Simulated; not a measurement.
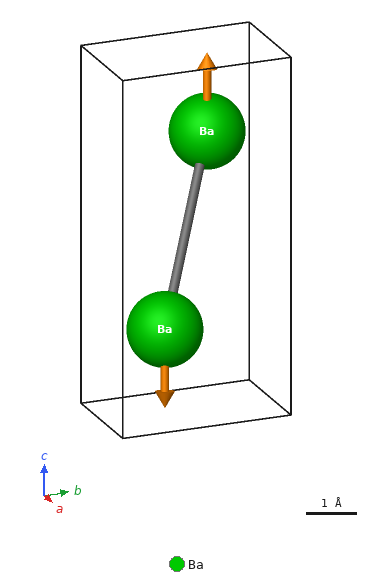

One vibrational mode of crystalline Ba (a generated structure) at the zone centre. The orange arrows give the relative displacements of the atoms. Style: ball-and-stick. Shown: the cell of the calculation, slightly off an axis.

All numbers below come from DFT PBE, scalar-relativistic, plane waves, PAW.

Input
```yaml
crystal:
  lattice:
    - [4.4982131243, 0.0, 0.0]
    - [-2.2491065622, 3.8955668372, 0.0]
    - [0.0, 0.0, 7.3346889849]
  atoms:
    - { symbol: Ba, position: [0.3333333333, 0.6666666667, 0.75] }
    - { symbol: Ba, position: [0.6666666667, 0.3333333333, 0.25] }
basis:
  ecutwfc: 420
kpoints:
  mp_grid: { grid: [12, 12, 8] }
hamiltonian:
  xc: pbe
scf:
  occupations: { method: fermi_dirac, width: 0.15 }
output:
  eigenvalues: true
phonons:
  method: dfpt
  eigenvectors: true
  qmesh: [3, 3, 1]
  temperatures: { t_max: 1000, t_step: 100 }
  qpath:
    path:
      - [[0.0, 0.0, 0.0], [0.5, 0.0, 0.0], [0.33333333, 0.33333333, 0.0], [0.0, 0.0, 0.0], [0.0, 0.0, 0.5], [0.5, 0.0, 0.5], [0.33333333, 0.33333333, 0.5], [0.0, 0.0, 0.5]]
      - [[0.5, 0.0, 0.5], [0.5, 0.0, 0.0]]
      - [[0.33333333, 0.33333333, 0.5], [0.33333333, 0.33333333, 0.0]]
    npoints: 8
```

Launched with:
```bash
dft run input.yaml --threads 1 --pin off --max-ram 2560MiB --backend cpu --events-out ev --progress --plain --runs-dir out
```

The frequencies depend somewhat on the k-mesh and the smearing.

Describe the mode and give its frequency.

This is the B₁g mode at 8.7 meV, the highest optical level, silent by symmetry (neither infrared- nor Raman-active). All motion is along c; atoms of one kind move against one another, with no net shift of their sublattice.

Time and hardware: the PBE phonon run behind this took 5.9 min of wall time on one thread of Arm Neoverse V2, with a peak memory of 1.6 GiB. The host was shared with other jobs. The program was a development build.
